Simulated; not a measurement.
**Energy of CeO$_{2}$ along an even scaling of the cell**

System: CeO$_{2}$ (Fm-3m, 3 atoms in the cell).
Method: DFT HSE06, scalar-relativistic, plane waves, PAW, no spin polarisation.

The 6 runs differ only in the geometry, by an even scaling of the cell at fixed fractional positions.

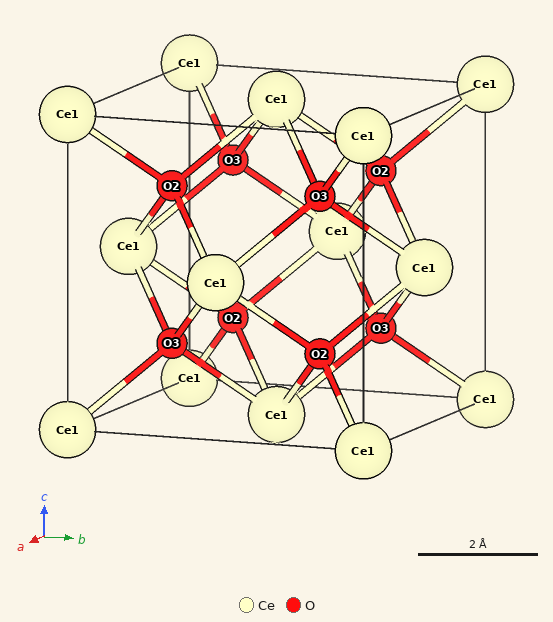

Figure 1. The structure of run 4 (ball-and-stick view of the cell 4 times as large as that of the calculation, set on its symmetry axes, seen slightly off an axis; atoms are numbered from 1 in the order of the input).

## Input of run 4
```yaml
crystal:
  lattice:
    - [0.0, 2.6971848268, 2.6971848268]
    - [2.6971848268, 0.0, 2.6971848268]
    - [2.6971848268, 2.6971848268, 0.0]
  atoms:
    - { symbol: Ce, position: [0.0, 0.0, 0.0] }
    - { symbol: O, position: [0.25, 0.25, 0.25] }
    - { symbol: O, position: [0.75, 0.75, 0.75] }
basis:
  ecutwfc: 420
  ecutrho_ratio: 4
kpoints:
  mp_grid: { grid: [6, 6, 6] }
hamiltonian:
  xc: hse06
scf:
  occupations: { method: gaussian, width: 0.05 }
output:
  forces: true
  stress: true
  eigenvalues: true
```

Command:
```bash
dft run input.yaml --threads 4 --pin off --max-ram 8192MiB --backend cpu --events-out ev --progress --plain --runs-dir out
```

Run 3 differs from it as follows:
```diff
-    - [0.0, 2.6971848268, 2.6971848268]
-    - [2.6971848268, 0.0, 2.6971848268]
-    - [2.6971848268, 2.6971848268, 0.0]
+    - [0.0, 2.6856643895, 2.6856643895]
+    - [2.6856643895, 0.0, 2.6856643895]
+    - [2.6856643895, 2.6856643895, 0.0]
```

## Results, with one run withheld

```tsv
run	volume per atom (Å³)	free energy per atom, from the lowest run given (meV)	pressure (GPa)	gap on the mesh (eV)
1	12.558	14.66	9.30	3.95
2	12.819	3.60	4.40	3.86
3	12.914	?	?	?
4	13.081	0.00	0.01	3.76
5	13.343	3.18	−3.94	3.67
6	13.653	15.10	−8.12	3.57
```

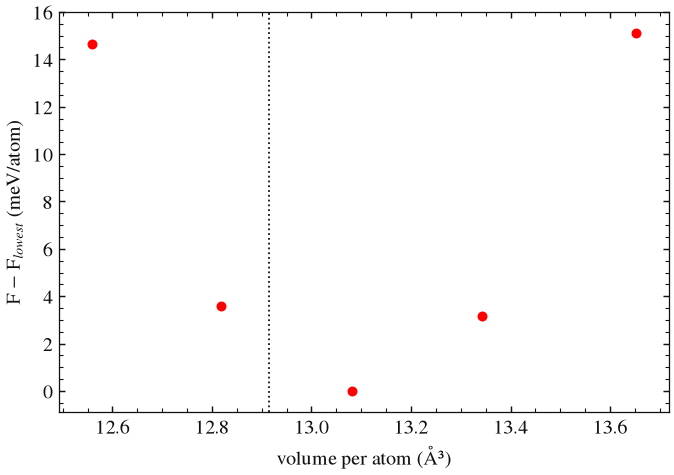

Figure 2. Free energy per atom of the runs given; the dotted line marks run 3.

Fit the runs given and predict run 3.

A cubic polynomial in V^(−2/3) (the Birch–Murnaghan form), fitted to the 5 runs given, misses them by at most 0.02 meV per atom. With x = V^(−2/3) − 0.18012 Å⁻², it reads F = −0.022939 + 41.87 x + 5.9184e+05 x² − 1.2712e+06 x³ (meV per atom). At run 3 it gives 1.47 meV per atom, and the run itself gives 1.44. The slope of the fit gives a pressure −dF/dV of 2.81 GPa there, and the run prints 2.76 GPa. The two needn't agree exactly: the fit is approximate, and the printed stress carries an error of its own. The fit has its minimum at 13.085 Å³ per atom, where V d²F/dV² gives 209 GPa: the bulk modulus at this level, since symmetry fixes the shape and the positions. The gap on the mesh goes, without turning, from 3.95 eV in run 1 to 3.57 eV in run 6; run 3 has 3.82 eV. These are gaps of this functional on this mesh, which can miss the band edges; they aren't the measured gap.

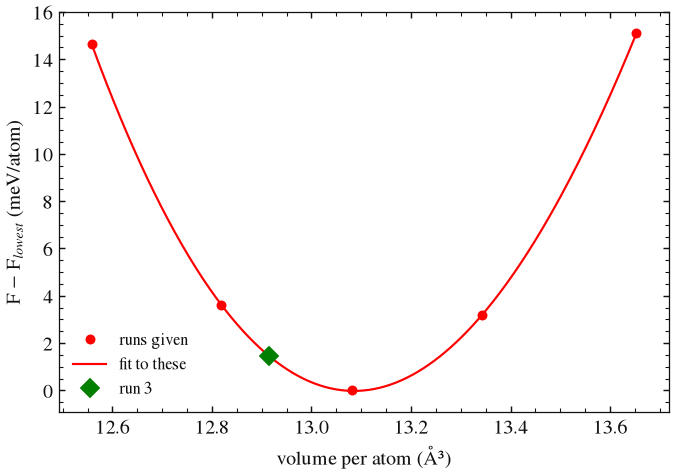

Figure 3. The fit and the withheld run.

## Output, shortened to warnings, some set-up lines, iterations and results (run 3)
```
Warning: output.stress: scf.convergence.dr2_threshold = 1e-7 eV (the SCF's general default) is looser than the 3e-10 eV advised for a printed stress (1e-10 eV for each atom of the cell: 3). What an SCF threshold leaves in a stress goes as its square root, and in the free energy as the threshold itself, and one threshold admits the most on a small cell: of the crystals measured, under no hybrid …
Warning: output.stress: scf.exx.energy_threshold = 1e-6 eV is looser than the 3e-8 eV advised for a stress under a hybrid functional (1e-8 eV for each atom of the cell: 3). Every SCF of the exchange loop can meet its threshold on dr2 while the loop round them stops early: no threshold on dr2 bounds what that leaves in the stress. Set scf.exx.energy_threshold to 3e-8 eV or tighter. The threshold …
Basis set: ecut = 420 eV, 749 PW (Γ), exchange–correlation on 54×54×54 points (8 copies of the dense FFT grid, shifted against one another)
Symmetry: 48 space group operations
k-points: 16 of 216
Initial density: superposition of atomic densities (neutral atoms: chi_scale 0, normalization atom), corrected by the library's trained network
[...]
SCF iter   1: F=—  HF=-7715.769067 eV  |F-HF|=—  |Δ(HF+E_count)|=         —  Δρ=5.09e-3  dr2=7.06e-3  ethr=1.77e-3  ⟨swp⟩=5.8  Hψ=1455  notcnv=0
SCF iter   2: F=—  HF=-7715.776382 eV  |F-HF|=—  |Δ(HF+E_count)|=   7.32e-3  Δρ=1.07e-2  dr2=4.93e-2  ethr=2.94e-5  ⟨swp⟩=4.2  Hψ=1050  notcnv=0
SCF iter   3: F=—  HF=-7715.772232 eV  |F-HF|=—  |Δ(HF+E_count)|=   4.15e-3  Δρ=4.75e-3  dr2=9.17e-3  ethr=2.94e-5  ⟨swp⟩=4.0  Hψ=1019  notcnv=0
SCF iter   4: F=—  HF=-7715.772023 eV  |F-HF|=—  |Δ(HF+E_count)|=   2.09e-4  Δρ=1.55e-3  dr2=1.00e-3  ethr=2.94e-5  ⟨swp⟩=2.0  Hψ=666  notcnv=0
SCF iter   5: F=-7715.772042 eV  HF=-7715.772044 eV  |F-HF|=1.65e-6  |Δ(HF+E_count)|=   2.12e-5  Δρ=1.47e-4  dr2=8.12e-6  ethr=4.80e-8  ⟨swp⟩=3.9  Hψ=1254  notcnv=0
[... 19 lines ...]
SCF 3 converged in 6 iterations: F = -7718.664034 eV  dr2 = 3.61e-9
SCF iter   1: F=—  HF=-7718.664034 eV  |F-HF|=—  |Δ(HF+E_count)|=         —  Δρ=1.16e-5  dr2=5.41e-8  ethr=3.64e-9  ⟨swp⟩=3.9  Hψ=748  notcnv=0
SCF iter   2: F=—  HF=-7718.664034 eV  |F-HF|=—  |Δ(HF+E_count)|=   6.03e-9  Δρ=1.42e-5  dr2=8.22e-8  ethr=2.17e-10  ⟨swp⟩=4.1  Hψ=804  notcnv=0
SCF iter   3: F=-7718.664034 eV  HF=-7718.664034 eV  |F-HF|=1.17e-9  |Δ(HF+E_count)|=   1.25e-8  Δρ=3.05e-6  dr2=1.68e-9  ethr=2.17e-10  ⟨swp⟩=2.1  Hψ=550  notcnv=0  defer=2
SCF 4 converged in 3 iterations: F = -7718.664034 eV  dr2 = 1.68e-9
  Residual-converged pass: ⟨swp⟩=3.8  Hψ=768  notcnv=0  max |occ|·‖R‖ = 2.3e-6 eV (tolerance 2.4e-6 eV)  dr2=9.90e-10  dr2_onsite=3.07e-10  max |Δocc| = 0.0e0
hybrid outer 3: dexx = +4.579e-9 eV, tail = 4.13e-9 eV, Δε = 3.30e-4 eV (about 8.05e-5 eV left of the loop's levels), ΔF = 1.85e-17 eV/Å (tail 3.79e-4)
hybrid SCF converged: 3 outer / 20 inner (+5 warm-up), last move |dexx| = 4.58e-9 eV, tail = 4.13e-9 eV
Stability not checked: this state was not tested for a lower state beside it, because the functional holds exact exchange (a hybrid, or Hartree-Fock), whose exchange loop this test does not read (fock_operator; see scf.lower_state_search)
Free energy (F): -7718.664034 eV
Frozen-core exchange: fock
Harris-Foulkes:  -7718.664034 eV  (|F-HF|=1.17e-9)
Internal energy: -7718.664034 eV  (E = F + TS)
E sigma→0 (E₀):  -7718.664034 eV
Fermi energy:    12.522019 eV
--- Per-component energies (eV) ---
  E_band       = -4.380138
  E_kinetic    = 751.107336
  E_local      = -895.812354  (includes V_loc(G=0)·N_el)
  E_nonlocal   = 14.360497
  E_hartree    = 322.367111
  E_xc         = -307.732935
  E_vxc        = -360.182154  (∫ρ·V_xc dr)
  E_exx        = -64.025958  (= α·E_x^exact, valence–valence)
  E_paw        = -5796.534218  (= ΣΔE_a)
  E_vpaw       = -30.541338  (= ΣTr[D̂ρ^β])
  E_aug_tail   = 0.004904  (compensation charges beyond the density's cutoff)
  E_ewald      = -1742.205596
  E_core_change = -0.192840  (= ΣΔE_core)
  E_smearing   = -0.000000  (= −TS)
  E_closure    = 0.000019  (closes the sum)
  Σ components = -7718.664034   (vs F -7718.664034, Δ=-9.09e-13)
--- Forces (eV/Å), atoms counted from 1 ---
  atom   1  Ce     0.00000000    -0.00000000     0.00000000
  atom   2  O     -0.00000000     0.00000000    -0.00000000
  atom   3  O      0.00000000    -0.00000000    -0.00000000
  max |Σ_I F_I| component: 9.25e-18 eV/Å
--- Stress (GPa, compression-positive) ---
        2.756821      -0.000000      -0.000000
       -0.000000       2.756821       0.000000
        0.000000       0.000000       2.756821
  P = ⅓ Tr σ = 2.7568 GPa (27.568 kbar)
```

Warnings of the run: the exchange loop's threshold is looser than advised for the stress; the SCF threshold is looser than advised for the printed stress.

Cost: 6 timed runs behind this (HSE06 single point; inputs of 3 atoms) needed 6.6 to 7.5 s of wall time each (median 6.8 s), on 4 threads of AMD EPYC 9B45 (Zen 5). The hosts were shared, so the times are rough. The program was a development build.
